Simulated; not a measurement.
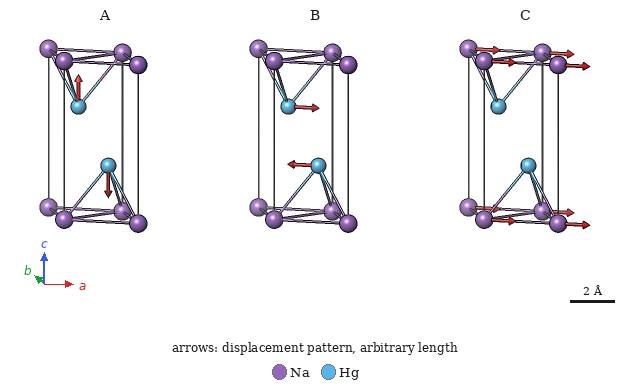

Modes of a crystal of NaHg2 (a generated structure), space group P-3m1 (No. 164), at the zone centre (one member of each degenerate set). The red arrows give the relative displacements of the atoms. The picture is a ball-and-stick view of the cell of the calculation, seen slightly off an axis.

The calculation used DFT PBE, scalar-relativistic, plane waves, PAW.

The frequencies depend somewhat on the k-mesh and the smearing.

### Which are infrared-active and which Raman-active?

A is A₁g, Raman-active by symmetry (64 cm⁻¹). B is E_g, Raman-active by symmetry (24 cm⁻¹). C is E_u, infrared-active by symmetry (84 cm⁻¹). The crystal has a centre of inversion, so no mode is both. In a metal the free carriers screen the infrared response.

Timing: the PBE phonon run behind this took 28 min of wall time on one thread of Arm Neoverse V2, with a peak memory of 2.2 GiB. The host was shared, and the program was a development build.
